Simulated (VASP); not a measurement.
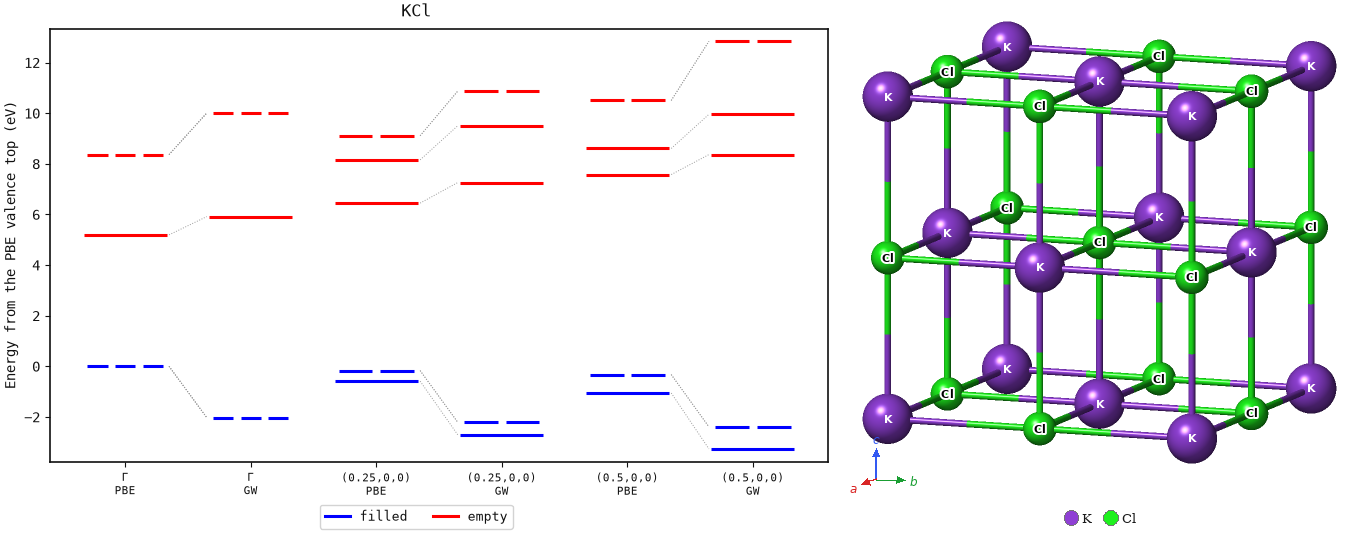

Kohn-Sham (PBE) and quasiparticle levels side by side at points of the k mesh; filled and empty levels have different colours. The structure is drawn too.

System: KCl, space group Fm-3m (No. 225), 2 atoms in the cell, rocksalt type.

```yaml
crystal:
  lattice:
    - [0.00000, 3.14485, 3.14485]
    - [3.14485, 0.00000, 3.14485]
    - [3.14485, 3.14485, 0.00000]
  atoms:
    - { symbol: K, position: [0.00000, 0.00000, 0.00000] }
    - { symbol: Cl, position: [0.50000, 0.50000, 0.50000] }
```

Level of theory: G0W0 (first step of an eigenvalue-self-consistent GW0 run) on PBE, plane waves, PAW, 4×4×4 k mesh, 450 eV cutoff, Gaussian smearing of 0.01 eV; code VASP.

Question: By how much does GW open the gap?

Answer: The gap on the mesh goes from 5.19 eV in PBE to 7.94 eV, an opening of 2.74 eV before rounding.

Question: How is the correction shared between the two band edges?

Answer: The valence top moves by −2.02 eV and the conduction bottom by +0.72 eV.

These values hold for 185 empty bands and a screening cutoff of 120 eV on this mesh, not for the basis limit.

The VASP run behind this (2 atoms in its input) took 9.7 min of wall time on one MPI rank of Intel Xeon Platinum 8488C. Command: `mpirun -np 1 vasp_std`. The host was shared, so the time is rough.
